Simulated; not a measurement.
Single-point calculation, with input and output: Pb

System: Pb (Fd-3m, 2 atoms in the cell).
Method: DFT, LDA (PW92), plane waves (420 eV) with PAW, scalar-relativistic, no spin polarisation.

It belongs to a series of runs on one base structure; here: volume × 1.08.

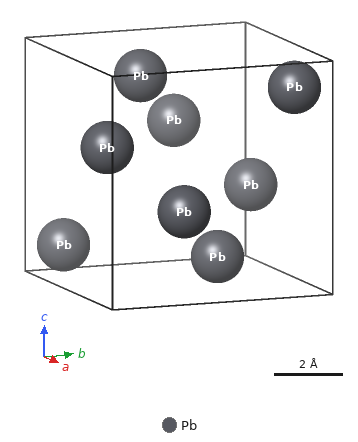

**Figure 1.** The structure (spheres-only view of the cell 4 times as large as that of the calculation, set on its symmetry axes, seen slightly off an axis).

Results in brief:

```csv
quantity,value
outcome,converged
space group (tolerance 0.01 Å),Fd-3m (227)
electrons treated,28
free energy,−23204.0472 eV
Fermi energy,6.076 eV
pressure,−2.15 GPa
hardware,"2 threads of Arm Neoverse V1, 112 GiB of memory available, shared host"
wall time,3.2 s (CPU time 5.9 s)
peak memory,0.34 GiB
```

Remarks:

Warnings of the run: the PAW datasets were made with another functional. Spin–orbit coupling is left out, which matters for Pb.

Input file:
```yaml
crystal:
  lattice:
    - [0.0, 3.5023828076, 3.5023828076]
    - [3.5023828076, 0.0, 3.5023828076]
    - [3.5023828076, 3.5023828076, 0.0]
  atoms:
    - { symbol: Pb, position: [0.125, 0.125, 0.125] }
    - { symbol: Pb, position: [0.875, 0.875, 0.875] }
hamiltonian:
  xc: lda
  pseudopotentials:
    kind: paw
    paw:
      Pb: "pseudopotentials/Pb.paw"
basis:
  ecutwfc: 420
  fft_grid_basis: typed
kpoints:
  mp_grid: { grid: [9, 9, 9], shift: [0, 0, 0] }
magnetization:
  spin_polarized: false
scf:
  occupations: { method: fermi_dirac, width: 0.1 }
  lower_state_search: "off"
output:
  stress: true
  write_density: true
  write_potential: true
  elf: true
  volumetric_format: npy
```

Launch command:
```bash
dft run input.yaml --threads 2 --pin off --max-ram 5120MiB --backend cpu --events-out ev --progress --plain --runs-dir out
```

What the program printed:
```
Warning: [file] the record states the generating functional pbe (its physics header spells it `PBE`), which answers neither for hamiltonian.xc's functional nor for the lda family's — results may be inconsistent (PPs are generated against a specific XC)
Engine: dft, aarch64-unknown-linux-gnu
Pseudopotentials: kind: paw
Pseudopotential: Pb, paw, valence charge 14, recommended cutoff 420 eV (normal), [file]
Functional definition: SPW92
  exchange = slater_x
  correlation = pw_c
Crystal: 2 atoms, lattice volume = 85.925 Å³
Basis set: ecut = 420 eV, 1687 PW (Γ)
Bands: 18, of which v1, the nominal top of the filled ones, is band 14 counted from 1 (13 counted from 0)
Symmetry: 48 space group operations
Space group: Fd-3m (ITA 227), of the structure as read, at distance tolerance 4.4e-5 Å
k-points: 35 of 729
Non-local potential: Pb, projectors of the file, l = 0: 2, l = 1: 2, l = 2: 2, l = 3: 2
PAW form: soft (Blöchl's): semilocal exchange-correlation on the pseudo side does not see the compensation charge
PAW frozen core: Pb, regenerated for the run's functional, and the local potential with it (the file was generated under x = pbe(κ = 0.804, μ = 0.2195149727645171), c = pbe(β = 0.06672455060314922))
PAW one-centre angular grid: Pb, 590 points (default); XC on 64 Gauss nodes
Initial density: superposition of atomic densities (neutral atoms: chi_scale 0, normalization atom), corrected by the library's trained network
Initial wavefunctions: pseudopotential atomic-orbital guess
Functional: x = slater, c = lda
SCF iter   1: F=—  HF=-23204.052058 eV  |F-HF|=—  |Δ(HF+E_count)|=         —  Δρ=3.82e-3  dr2=9.49e-3  ethr=1.77e-3  ⟨swp⟩=6.0  Hψ=3362  notcnv=0
preconditioner: auto → none  [insulator: Δε(μ)=0.261 eV  Ē_g=16.432 eV  σ=0.100 eV  W_gap=0.57  n_scr=14 (ndim 8)  ℏωp=21.2 eV  f_vac=0.129  D(μ)=0.56/eV (n_scr^D=0)  ε∞_Penn≈2.7]
SCF iter   2: F=—  HF=-23204.047112 eV  |F-HF|=—  |Δ(HF+E_count)|=   4.95e-3  Δρ=7.37e-4  dr2=2.28e-4  ethr=3.39e-5  ⟨swp⟩=2.1  Hψ=1338  notcnv=0
SCF iter   3: F=—  HF=-23204.047180 eV  |F-HF|=—  |Δ(HF+E_count)|=   6.75e-5  Δρ=2.28e-4  dr2=2.51e-5  ethr=8.15e-7  ⟨swp⟩=2.7  Hψ=1133  notcnv=0
SCF iter   4: F=—  HF=-23204.047205 eV  |F-HF|=—  |Δ(HF+E_count)|=   2.57e-5  Δρ=1.40e-5  dr2=2.20e-7  ethr=8.96e-8  ⟨swp⟩=2.0  Hψ=706  notcnv=0
iter 5 did not close the SCF: its close was put off for the readings that it lacked (scf_convergence_deferred on its scf_iter line)
SCF iter   5: F=-23204.047205 eV  HF=-23204.047205 eV  |F-HF|=7.68e-10  |Δ(HF+E_count)|=   2.72e-8  Δρ=2.53e-6  dr2=4.31e-9  ethr=7.87e-10  ⟨swp⟩=2.0  Hψ=1140  notcnv=0
SCF iter   6: F=-23204.047205 eV  HF=-23204.047205 eV  |F-HF|=2.18e-11  |Δ(HF+E_count)|=  6.08e-10  Δρ=1.43e-7  dr2=1.89e-11  ethr=1.54e-11  ⟨swp⟩=6.6  Hψ=4086  notcnv=0
SCF 1 converged in 6 iterations: F = -23204.047205 eV  dr2 = 1.89e-11
  greatest PAW one-centre occupation: 0.978 electrons in one spin orbital (limit 2), on the Pb atom at site 1 (counted from 0), in its partial waves of l = 2
```

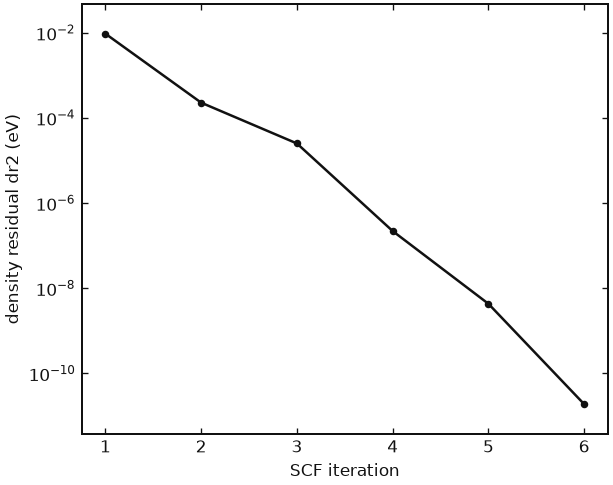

**Figure 2.** Convergence of the self-consistent field: density residual dr2 against the SCF iteration. The residual falls at every step.

```
SCF converged after 6 iterations
Free energy (F): -23204.047205 eV
Harris-Foulkes:  -23204.047205 eV  (|F-HF|=2.18e-11)
Internal energy: -23204.026972 eV  (E = F + TS)
E sigma→0 (E₀):  -23204.037088 eV
Entropy (-TS):   -0.020234 eV (-10.117 meV/atom)
Fermi energy:    6.075817 eV
--- Per-component energies (eV) ---
  E_band       = -204.093546
  E_kinetic    = 580.366410
  E_local      = -2804.973967  (includes V_loc(G=0)·N_el)
  E_nonlocal   = 707.689856
  E_hartree    = 1128.740791
  E_xc         = -436.098412
  E_vxc        = -264.497041  (∫ρ·V_xc dr)
  E_paw        = -20209.170444  (= ΣΔE_a)
  E_vpaw       = -680.160609  (= ΣTr[D̂ρ^β])
  E_aug_tail   = 0.000090  (compensation charges beyond the density's cutoff)
  E_ewald      = -2170.425868
  E_core_change = -0.155427  (= ΣΔE_core)
  E_smearing   = -0.020234  (= −TS)
  E_closure    = 0.000000  (closes the sum)
  Σ components = -23204.047205   (vs F -23204.047205, Δ=0.00e0)
--- Stress (GPa, compression-positive) ---
       -2.153030       0.000000      -0.000000
        0.000000      -2.153030      -0.000000
        0.000000       0.000000      -2.153030
  P = ⅓ Tr σ = -2.1530 GPa (-21.530 kbar)
--- Band table (eV; the first three rows and the last of 35) ---
  k-point 0: bands = ["-10.9265", "-10.9265", "-10.9265", "-10.8556", "-10.8556", "-10.4795", "-10.4795", "-10.4795", "-10.4625", "-10.4625", "-4.7858", "1.7684", "6.4638", "6.4638", "6.4638", "8.4417", "8.4417", "8.4417"]
  k-point 1: bands = ["-10.9374", "-10.9374", "-10.9238", "-10.8402", "-10.8402", "-10.5008", "-10.5008", "-10.4857", "-10.4438", "-10.4438", "-4.6877", "1.4438", "6.2230", "6.2660", "6.2660", "8.6134", "8.6904", "8.6904"]
  k-point 2: bands = ["-10.9537", "-10.9537", "-10.9169", "-10.8133", "-10.8133", "-10.5254", "-10.5254", "-10.5015", "-10.4249", "-10.4249", "-4.4059", "0.6602", "5.7231", "5.8974", "5.8974", "9.1404", "9.1404", "9.4268"]
  k-point 34: bands = ["-11.0100", "-11.0026", "-10.7994", "-10.7344", "-10.6982", "-10.6466", "-10.6397", "-10.5925", "-10.3665", "-10.3591", "-2.6674", "-1.9404", "3.6893", "4.0936", "8.2475", "8.7413", "10.0870", "10.8168"]
```

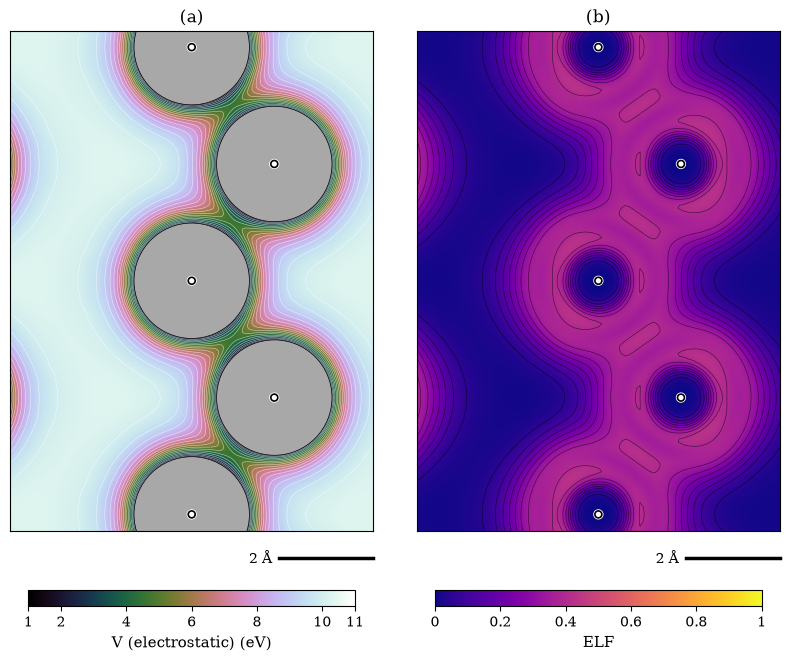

**Figure 3.** (a) electrostatic potential (local pseudopotential plus Hartree) felt by an electron; (b) electron localisation function on the (110) plane of the conventional cell. Circles mark the nuclei in the plane (Pb). Grey discs, where drawn, cover atomic cores. The section cuts through Pb sites. Pb–Pb (3.03 Å): the ELF is about 0.40 at the midpoint, as expected for nearly free electrons, as in a simple metal. Outside the cores the potential energy rises away from the atoms and is highest about 3.0 Å from the nearest atoms; outside the discs it spans about 8 eV, and its zero is arbitrary. The fields are those of the smooth PAW valence density.

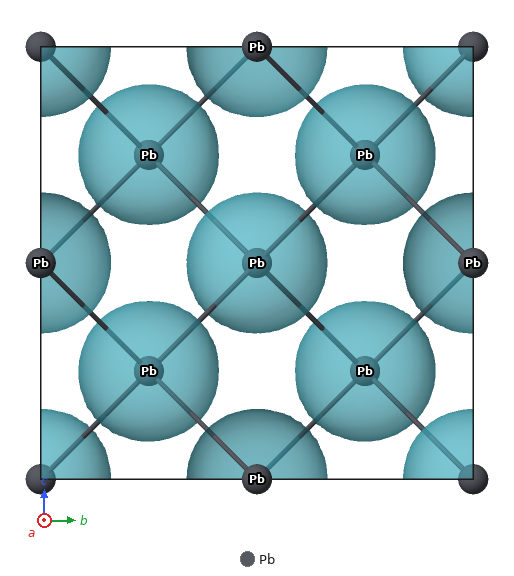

**Figure 4.** Isosurface of the valence charge density (pseudo) at 0.4 e/Å³ (cyan), seen along the a axis. Sticks mark near contacts. The outline is the cell set on symmetry axes. At this value the density breaks into separate islands; it holds about 75 % of the electrons treated as valence (semicore included). It is pinched off along the Pb–Pb (3.03 Å) contacts. On the grid the lowest density along these lines, outside the cores, is 0.27 e/Å³ (Pb–Pb, 3.03 Å).
